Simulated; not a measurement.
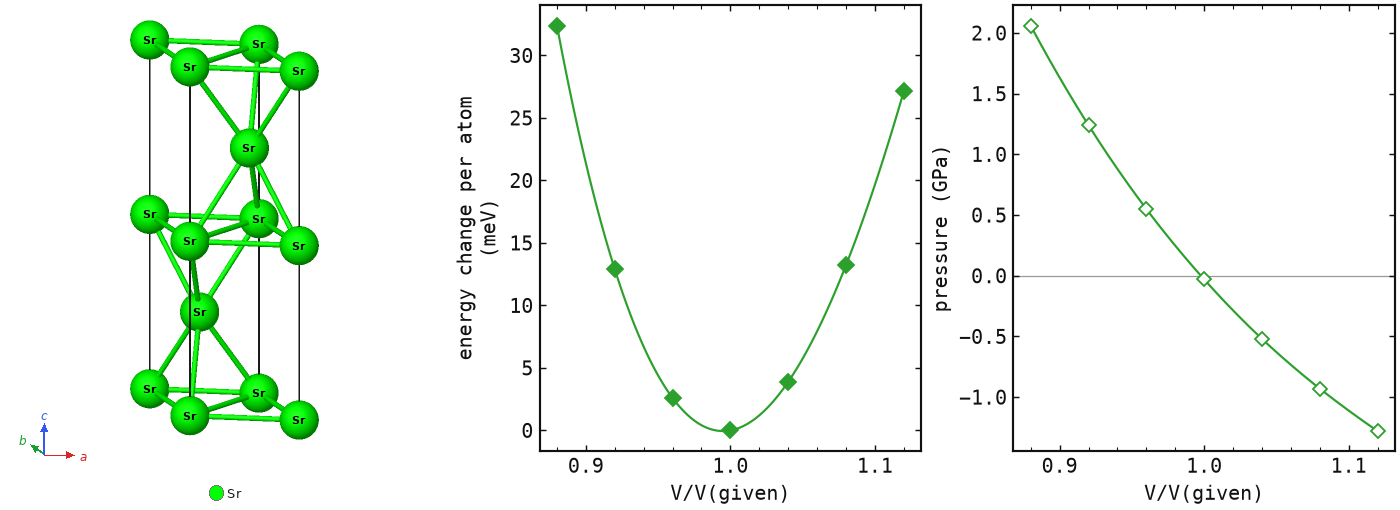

The figure shows the energy change per atom and pressure against V/V(given) for Sr, space group P6_3/mmc (No. 194). The conventional cell is drawn beside the plot.

Cell as given: a = 4.103 Å, b = 4.103 Å, c = 13.421 Å, α = 90.00°, β = 90.00°, γ = 120.00°; 4 atoms.

Computed with an electronic-structure code: plane-wave DFT, scalar-relativistic PAW made under PBE with cores redone for the functional, no dispersion; the given relaxed cell is scaled uniformly, energy at zero smearing counts from the unscaled cell, pressure at the given Fermi-Dirac smearing is positive in compression. Level: LDA, no spin polarisation.

```tsv
setting	value
wave cutoff	420 eV
smearing width	0.1 eV
k mesh	10×10×3
```

V(given) is 48.91 Å³/atom.

> Give the fitted equation-of-state parameters.

A third-order Birch–Murnaghan fit gives V0 = 48.66 Å³/atom, B0 = 13.5 GPa and B′ = 3.3.

> Read off the course of the pressure.

It falls from 2.06 GPa at V/V(given) 0.88 to −1.28 GPa at 1.12, and changes sign near 1.00.

The computed values:

```
V/V(given)  energy change per atom (meV)  pressure (GPa)
      0.88                         32.38            2.06
      0.92                         12.89            1.24
      0.96                          2.59            0.55
      1.00                          0.00           -0.03
      1.04                          3.88           -0.52
      1.08                         13.21           -0.93
      1.12                         27.13           -1.28
```

Time and hardware: 7 timed runs behind this (inputs of 4 atoms) took 3.3 to 4.3 s of wall time each (median 3.6 s), on 2 threads (processor not recorded). The program was a development build.
